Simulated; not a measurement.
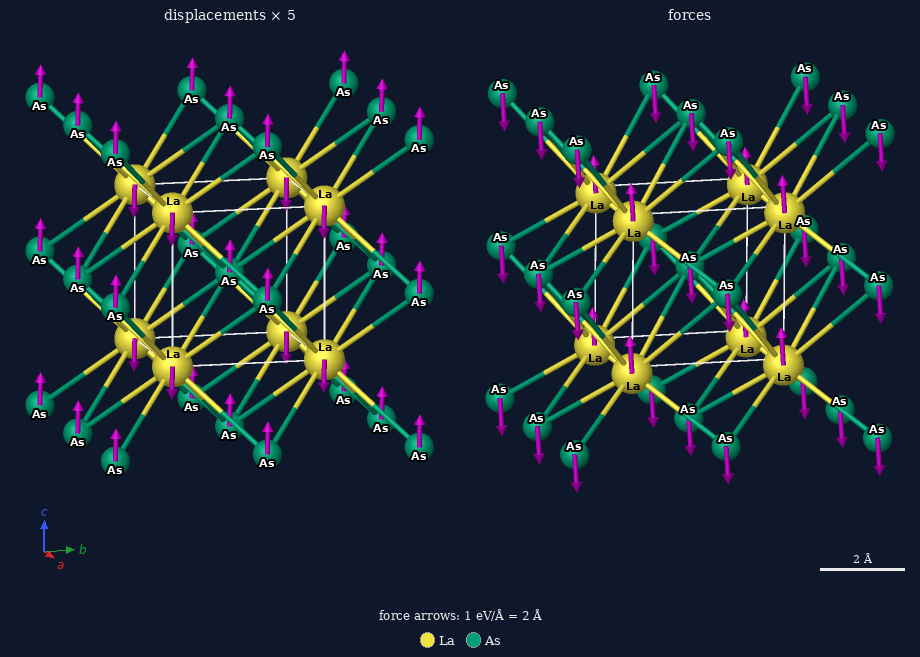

Left: crystalline LaAs (built on the CsCl type), with purple arrows for the displacements applied to it (without the part that the change of the cell carries along). Right: the displaced structure with the computed forces. Besides, the cell is strained by +0.5 % along [2 −2 −1], −1.6 % along [0 2 −3], none along the third axis (volume −1.1 %). Style: ball-and-stick. Shown: the cell of the calculation, slightly off an axis.

These are results of DFT PBE, scalar-relativistic, plane waves, PAW, not measurements. (plane-wave cutoff 420 eV; k-point mesh 10 × 10 × 10; occupations gaussian; smearing width 0.05 eV; no spin polarisation)

Where do the forces point?

Atoms are displaced by 0.16 Å relative to the cell: As 0.16 Å along +c, La 0.16 Å along −c. No relaxation follows. Among the bonded contacts that change: As–La 3.243 → 3.037 to 3.459 Å. The space group (tolerance 0.01 Å) goes from Pm-3m (No. 221) to P1 (No. 1). Energy change: +32.7 meV per atom. The pressure goes from 0.0 to 2.5 GPa. The principal stresses (compression positive) are 3.5 GPa roughly along b, 3.0 GPa roughly along a, 0.9 GPa roughly along c. The largest forces, 0.46 eV/Å, act on La and As; on the La atom it points along +c. The forces point straight back along the displacements (cosine −1.00). It is metallic before and after.

Time and hardware: of two timed runs behind this (PBE single point; inputs of 2 atoms), the shorter needed 1.5 s of wall time and the longer 20 s, on 2 threads of Arm Neoverse V2. Launch command: `dft run input.yaml --threads 2 --pin off --max-ram 2662MiB --backend cpu --events-out ev --progress --plain --runs-dir out`. The hosts were shared, so the times are rough. The program was a development build.
